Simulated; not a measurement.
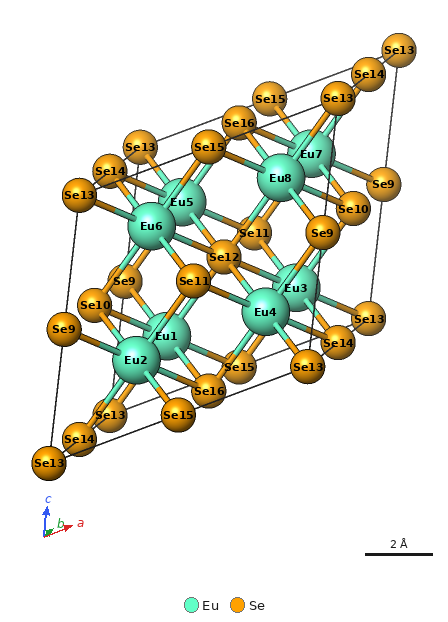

Figure 1. The input geometry (ball-and-stick view of the cell of the calculation, seen slightly off an axis; atoms are numbered from 1 in the order of the input). An atom can appear more than once, as a periodic image. Near neighbours in the periodic cell (some may lie outside the picture): Eu has 6 Se at 3.06 Å; Se has 6 Eu at 3.06 Å.

## Run report: EuSe, single-point calculation (part 1 of 2)

- system: EuSe (Fm-3m, 16 atoms in the cell)
- method: DFT PBE, scalar-relativistic, plane waves, PAW, spin-polarised

The structure was built on a prototype by a generator; it need not be a known phase. It belongs to a series of runs on one base structure; here: the perfect crystal in a cell of 16 atoms. Figures and captions count atoms from 1; the log counts them from 0 in places.

## Output
```
Eu: projections on atomic orbitals take those of the free atom [Kr 4d10] 4f7 5s2 5p6 5d0 6s2, of charge +0.00 (hamiltonian.pseudopotentials.projection_atoms); the dataset's partial waves leave at most 1.0e-3 of an orbital's norm unspanned inside its sphere
Engine: dft, aarch64-unknown-linux-gnu
Pseudopotentials: kind: paw
Pseudopotential: Eu, paw, valence charge 17, recommended cutoff 420 eV (normal), Eu.paw
Pseudopotential: Se, paw, valence charge 16, recommended cutoff 420 eV (normal), Se.paw
Functional definition: PBE
  parameter kappa = 0.804
  parameter beta = 0.06672455060314922
  exchange = pbe_x(kappa = kappa, mu = beta*pi^2/3)
  correlation = pbe_c(beta = beta)
Crystal: 16 atoms, lattice volume = 456.260 Å³
Basis set: ecut = 420 eV, 8873 PW (Γ), exchange–correlation on 120×120×120 points (8 copies of the dense FFT grid, shifted against one another)
Bands: 195, of which v1, the nominal top of the filled ones, is band 132 counted from 1 (131 counted from 0)
Symmetry: 384 space group operations
Space group: Fm-3m (ITA 225), of the structure as read, at distance tolerance 7.7e-5 Å
Magnetic group: BNS 225.116 (UNI 1618), of the structure as read, at distance tolerance 7.7e-5 Å
k-points: 4 of 27
Non-local potential: Eu, projectors of the file, l = 0: 3, l = 1: 2, l = 2: 2, l = 3: 3
Non-local potential: Se, projectors of the file, l = 0: 2, l = 1: 2, l = 2: 3, l = 3: 1
PAW form: soft (Blöchl's): semilocal exchange-correlation on the pseudo side does not see the compensation charge
PAW one-centre angular grid: Eu, 590 points (default); XC on 64 Gauss nodes
PAW one-centre angular grid: Se, 590 points (default); XC on 64 Gauss nodes
Initial density: superposition of atomic densities (chi_scale 0.1, normalization cell)
Starting moments: Σ|m| = 59.76 μB on 8 of 16 sites
Initial wavefunctions: pseudopotential atomic-orbital guess
Functional: x = pbe(κ = 0.804, μ = 0.2195149727645171), c = pbe(β = 0.06672455060314922)
SCF iter   1: F=—  HF=-113901.088356 eV  |F-HF|=—  |Δ(HF+E_count)|=         —  Δρ=2.60e-1 (↑2.60e-1 ↓1.94e-1)  dr2=2.19e1  dr2_m=2.14e2  M=56.000 μB ∫|m|=58.327 μB  β_m=1.00  ethr=3.10e-3  ⟨swp⟩=5.6  Hψ=5572  notcnv=0  defer=35
preconditioner: auto → Resta (q_TF=auto, 2.491 Å⁻¹)  ε∞=5.2  [insulator: Δε(μ)=0.373 eV  Ē_g=10.965 eV  σ=0.050 eV  W_gap=1.00  n_scr=112 (ndim 8)  ℏωp=22.5 eV  f_vac=0.000  D(μ)=0.00/eV (n_scr^D=0)  ε∞_Penn≈5.2]
spin=Collinear: Resta preconditioning applied to the charge; magnetization (m = ρ↑ − ρ↓) channel mixes plain (no charge-response kernel on spin).
SCF iter   2: F=—  HF=-113857.600889 eV  |F-HF|=—  |Δ(HF+E_count)|=    4.35e1  Δρ=4.02e-2 (↑4.02e-2 ↓2.02e-2)  dr2=4.15e0  dr2_m=3.33e0  M=56.000 μB ∫|m|=57.354 μB  β_m=1.00  ethr=3.10e-3  ⟨swp⟩=3.6  Hψ=3478  notcnv=0  defer=233
SCF iter   3: F=—  HF=-113872.924006 eV  |F-HF|=—  |Δ(HF+E_count)|=    1.53e1  Δρ=8.15e-3 (↑8.15e-3 ↓5.75e-3)  dr2=8.56e-1  dr2_m=5.36e-2  M=55.778 μB ∫|m|=56.880 μB  β_m=0.30  ethr=1.57e-3  ⟨swp⟩=3.4  Hψ=3239  notcnv=0  defer=238
SCF iter   4: F=—  HF=-113896.778153 eV  |F-HF|=—  |Δ(HF+E_count)|=    2.39e1  Δρ=1.58e-2 (↑1.58e-2 ↓7.29e-3)  dr2=1.96e0  dr2_m=1.45e-1  M=56.000 μB ∫|m|=57.163 μB  β_m=1.00  ethr=3.24e-4  ⟨swp⟩=3.8  Hψ=2851  notcnv=0  defer=238
SCF iter   5: F=—  HF=-113908.364797 eV  |F-HF|=—  |Δ(HF+E_count)|=    1.16e1  Δρ=4.44e-3 (↑2.06e-3 ↓4.44e-3)  dr2=8.59e-2  dr2_m=2.69e-2  M=55.791 μB ∫|m|=56.825 μB  β_m=1.00  ethr=3.24e-4  ⟨swp⟩=4.1  Hψ=3508  notcnv=0  defer=237
SCF iter   6: F=—  HF=-113913.197624 eV  |F-HF|=—  |Δ(HF+E_count)|=    4.83e0  Δρ=5.83e-3 (↑5.83e-3 ↓1.82e-3)  dr2=6.77e-2  dr2_m=5.81e-2  M=55.778 μB ∫|m|=56.814 μB  β_m=0.30  ethr=3.25e-5  ⟨swp⟩=3.5  Hψ=3110  notcnv=0  defer=242
Mixer restart at iter 6: flushing history
spin-set hold released at iteration 6 (site moments contracting): the magnetisation degrees of freedom join the quasi-Newton model from the next iteration; the mixer history was flushed
SCF iter   7: F=—  HF=-113915.322478 eV  |F-HF|=—  |Δ(HF+E_count)|=    2.12e0  Δρ=2.28e-3 (↑8.93e-4 ↓2.28e-3)  dr2=8.19e-3  dr2_m=9.69e-3  M=55.800 μB ∫|m|=56.880 μB  β_m=0.65  ethr=2.56e-5  ⟨swp⟩=2.5  Hψ=2995  notcnv=0  defer=237
SCF iter   8: F=—  HF=-113917.891196 eV  |F-HF|=—  |Δ(HF+E_count)|=    2.57e0  Δρ=3.09e-2 (↑3.09e-2 ↓8.89e-4)  dr2=3.64e0  dr2_m=1.02e0  M=55.333 μB ∫|m|=56.222 μB  β_m=0.43  ethr=3.10e-6  ⟨swp⟩=6.0  Hψ=4787  notcnv=0  defer=242  recentre
SCF iter   9: F=—  HF=-113917.283658 eV  |F-HF|=—  |Δ(HF+E_count)|=   6.08e-1  Δρ=1.19e-3 (↑5.98e-4 ↓1.19e-3)  dr2=1.87e-3  dr2_m=3.15e-3  M=55.801 μB ∫|m|=56.892 μB  β_m=0.58  ethr=3.10e-6  ⟨swp⟩=6.9  Hψ=5573  notcnv=0  defer=231
SCF iter  10: F=—  HF=-113917.288509 eV  |F-HF|=—  |Δ(HF+E_count)|=   4.85e-3  Δρ=1.22e-3 (↑1.22e-3 ↓4.19e-4)  dr2=2.74e-3  dr2_m=2.74e-3  M=55.784 μB ∫|m|=56.878 μB  β_m=0.79  ethr=7.10e-7  ⟨swp⟩=2.1  Hψ=2436  notcnv=0  defer=231
SCF iter  11: F=—  HF=-113917.288598 eV  |F-HF|=—  |Δ(HF+E_count)|=   8.89e-5  Δρ=5.08e-4 (↑5.08e-4 ↓1.32e-4)  dr2=6.22e-4  dr2_m=4.16e-4  M=55.790 μB ∫|m|=56.894 μB  β_m=0.79  ethr=7.10e-7  ⟨swp⟩=2.0  Hψ=1931  notcnv=0  defer=231
SCF iter  12: F=—  HF=-113917.288579 eV  |F-HF|=—  |Δ(HF+E_count)|=   1.88e-5  Δρ=1.82e-4 (↑1.82e-4 ↓2.22e-5)  dr2=1.09e-4  dr2_m=4.16e-5  M=55.794 μB ∫|m|=56.902 μB  β_m=0.90  ethr=2.36e-7  ⟨swp⟩=2.4  Hψ=1830  notcnv=0  defer=231
SCF iter  13: F=—  HF=-113917.288561 eV  |F-HF|=—  |Δ(HF+E_count)|=   1.76e-5  Δρ=2.66e-5 (↑2.66e-5 ↓3.93e-6)  dr2=3.71e-6  dr2_m=6.40e-7  M=55.796 μB ∫|m|=56.906 μB  β_m=0.82  ethr=4.14e-8  ⟨swp⟩=2.2  Hψ=1824  notcnv=0  defer=231
SCF iter  14: F=—  HF=-113917.288987 eV  |F-HF|=—  |Δ(HF+E_count)|=   4.25e-4  Δρ=9.61e-6 (↑9.61e-6 ↓1.52e-6)  dr2=3.70e-7  dr2_m=9.70e-8  M=55.797 μB ∫|m|=56.908 μB  β_m=0.91  ethr=1.41e-9  ⟨swp⟩=2.0  Hψ=2513  notcnv=0  defer=231
iter 15 met the thresholds in force, and the SCF goes on: an eigenvalue changes by 0.60 meV, over its tolerance of 0.50 meV (output.eigenvalues, Limitations)
SCF iter  15: F=-113917.288987 eV  HF=-113917.288987 eV  |F-HF|=7.78e-8  |Δ(HF+E_count)|=   2.85e-8  Δρ=4.51e-6 (↑4.51e-6 ↓4.84e-7)  dr2=8.52e-8  dr2_m=2.17e-8  M=55.797 μB ∫|m|=56.908 μB  β_m=0.96  ethr=3.79e-11  ⟨swp⟩=12.1  Hψ=7204  notcnv=0
SCF iter  16: F=-113917.288987 eV  HF=-113917.288987 eV  |F-HF|=8.73e-11  |Δ(HF+E_count)|=   6.49e-9  Δρ=1.40e-7 (↑1.40e-7 ↓1.10e-7)  dr2=3.50e-10  dr2_m=1.85e-11  M=55.797 μB ∫|m|=56.908 μB  ethr=3.23e-11  ⟨swp⟩=2.5  Hψ=4118  notcnv=0
SCF 1 converged in 16 iterations: F = -113917.288987 eV  dr2 = 3.50e-10
  greatest PAW one-centre occupation: 1.000 electrons in one spin orbital (limit 2), on the Se atom at site 15 (counted from 0), in its partial waves of l = 2
```

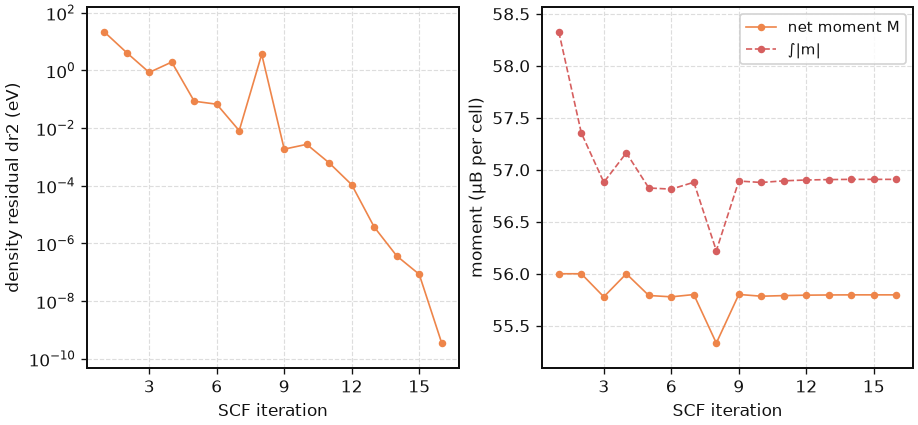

Figure 2. Convergence of the self-consistent field: density residual dr2 and magnetic moment against the SCF iteration. The residual falls unevenly and jumps up by a factor of two or more 2 times on the way down. The net moment goes from 56.0 to 55.8 μB per cell.

```
SCF converged after 16 iterations
an eigenvalue changed by more than its tolerance at an iteration that met the thresholds in force, so the SCF went on 1 time: the last check found none over its tolerance
Magnetization: 55.7970 μB (159.8985 up, 104.1015 down)
Absolute magnetization: 56.8666 μB (∫|ρ↑−ρ↓|, with the PAW one-centre terms)
Spin contamination: 0.0925 ħ² per cell (⟨S²⟩ above its minimum at these occupations)
Per-site moments (μB) at R_I (Å): [(6.779902347706162, 1.2602440233693752), (6.779902347706162, 1.2602440233693752), (6.77990234770616, 1.260244023369375), (6.779902347706162, 1.2602440233693752), (6.77990234770616, 1.260244023369375), (6.779902347706162, 1.2602440233693752), (6.77990234770616, 1.260244023369375), (6.77990234770616, 1.260244023369375), (-0.06324490347931248, 1.260244023369375), (-0.06324490347931477, 1.2602440233693752), (-0.06324490347931477, 1.2602440233693752), (-0.06324490347931477, 1.2602440233693752), (-0.06324490347931248, 1.260244023369375), (-0.06324490347931248, 1.260244023369375), (-0.06324490347931248, 1.260244023369375), (-0.06324490347931477, 1.2602440233693752)]
Free energy (F): -113917.288987 eV
Harris-Foulkes:  -113917.288987 eV  (|F-HF|=8.73e-11)
Internal energy: -113917.275377 eV  (E = F + TS)
E sigma→0 (E₀):  -113917.282182 eV
Entropy (-TS):   -0.013610 eV (-0.851 meV/atom)
Fermi energy:    11.004658 eV
--- Per-component energies (eV) ---
  E_band       = -2866.927404
  E_kinetic    = 3784.478212
  E_local      = -34602.318105  (includes V_loc(G=0)·N_el)
  E_nonlocal   = -997.736264
  E_hartree    = 15694.819756
  E_xc         = -2269.693185
  E_vxc        = -2432.379349  (∫ρ·V_xc dr)
  E_paw        = -66384.145834  (= ΣΔE_a)
  E_vpaw       = -8.604326  (= ΣTr[D̂ρ^β])
  E_aug_tail   = -0.004735  (compensation charges beyond the density's cutoff)
  E_ewald      = -29142.675222
  E_smearing   = -0.013610  (= −TS)
  E_closure    = 0.000000  (closes the sum)
  Σ components = -113917.288987   (vs F -113917.288987, Δ=0.00e0)
--- Forces (eV/Å), atoms counted from 1 ---
  atom   1  Eu     0.00000000    -0.00000000    -0.00000000
  atom   2  Eu     0.00000000    -0.00000000    -0.00000000
  atom   3  Eu    -0.00000000     0.00000000    -0.00000000
  atom   4  Eu    -0.00000000     0.00000000    -0.00000000
  atom   5  Eu     0.00000000    -0.00000000    -0.00000000
  atom   6  Eu     0.00000000     0.00000000     0.00000000
  atom   7  Eu    -0.00000000     0.00000000     0.00000000
  atom   8  Eu     0.00000000     0.00000000     0.00000000
  atom   9  Se    -0.00000000     0.00000000     0.00000000
  atom  10  Se    -0.00000000     0.00000000     0.00000000
  atom  11  Se    -0.00000000     0.00000000     0.00000000
  atom  12  Se    -0.00000000     0.00000000     0.00000000
  atom  13  Se    -0.00000000     0.00000000     0.00000000
  atom  14  Se    -0.00000000     0.00000000     0.00000000
  atom  15  Se    -0.00000000     0.00000000     0.00000000
  atom  16  Se    -0.00000000     0.00000000     0.00000000
  max |Σ_I F_I| component: 5.78e-26 eV/Å
--- Stress (GPa, compression-positive) ---
       -0.125356      -0.000000       0.000000
        0.000000      -0.125356       0.000000
       -0.000000      -0.000000      -0.125356
  P = ⅓ Tr σ = -0.1254 GPa (-1.254 kbar)
--- Band table (eV; the first three rows and the last of 8) ---
  k-point 0 ↑: bands = ["-36.8248", "-36.8248", "-36.8248", "-36.8246", "-36.8246", "-36.8246", "-36.8246", "-36.8246", "-36.8246", "-36.8246", "-36.8246", "-36.8246", "-36.8246", "-36.8246", "-36.8246", "-36.8246", "-36.8191", "-36.8191", "-36.8191", "-36.8191", "-36.8191", "-36.8191", "-36.8190", "-36.8190", "-36.8190", "-36.8190", "-36.8190", "-36.8190", "-36.8190", "-36.8190", "-36.8190", "-36.8190", "-36.8190", "-36.8190", "-36.8189", "-36.8189", "-36.8189", "-36.8189", "-36.8189", "-36.8189",
      "-30.4031", "-30.3938", "-30.3938", "-30.3938", "-30.3938", "-30.3905", "-30.3905", "-30.3905", "-9.4119", "-9.4119", "-9.4119", "-9.4119", "-9.3246", "-9.3246", "-9.3246", "-9.2135", "-9.2135", "-9.2135", "-9.2135", "-9.2135", "-9.2135", "-9.1561", "-9.1561", "-9.1561", "-9.1561", "-9.1561", "-9.1561", "-9.1561", "-9.1561", "-9.1394", "-9.1394", "-9.1394", "-2.5789", "-2.1904", "-2.1904", "-2.1904", "-1.8020", "-1.8020", "-1.8020", "-1.8020",
      "5.8259", "5.8259", "5.8259", "5.8259", "7.1431", "7.1431", "7.1431", "7.4977", "7.4977", "7.4977", "7.4977", "7.4977", "7.4977", "7.4977", "7.4977", "8.2004", "8.2004", "8.2004", "8.2004", "8.2004", "8.2004", "8.6594", "8.6594", "8.6594", "10.3211", "10.3211", "10.3211", "10.6432", "10.6432", "10.6432", "10.6432", "10.6596", "10.6825", "10.6825", "10.6825", "10.6825", "10.6825", "10.6825", "10.6825", "10.6825",
      "10.7097", "10.7097", "10.7097", "10.7268", "10.7268", "10.7268", "10.7441", "10.7441", "10.7441", "10.7441", "10.7441", "10.7441", "10.7596", "10.7596", "10.7596", "10.7596", "10.7596", "10.7596", "10.7596", "10.7596", "10.7845", "10.7845", "10.7845", "10.7908", "10.7908", "10.7908", "10.7908", "10.7957", "10.7957", "10.7957", "10.8000", "10.8000", "10.8000", "10.8000", "10.9708", "10.9708", "10.9708", "10.9708", "10.9708", "10.9708",
      "11.1567", "11.1567", "11.1567", "11.7930", "12.1408", "12.1408", "12.1408", "12.9751", "12.9751", "13.8097", "13.8097", "13.8097", "13.8097", "14.0043", "14.0043", "14.0043", "14.0536", "14.0536", "14.0536", "14.3473", "14.3473", "14.3473", "14.3473", "14.5318", "14.5318", "14.5318", "14.5318", "14.5318", "14.5318", "14.5318", "14.5318", "15.3633", "15.3633", "15.3633", "15.4675"]
```

Timing: the PBE single point behind this (16 atoms in its input) took 18 s of wall time on 8 threads of Arm Neoverse V1, with a peak memory of 2.8 GiB. Command: `dft run input.yaml --threads 8 --pin off --max-ram 14336MiB --backend cpu --events-out ev --progress --plain --runs-dir out`. The host was shared, and the program was a development build.
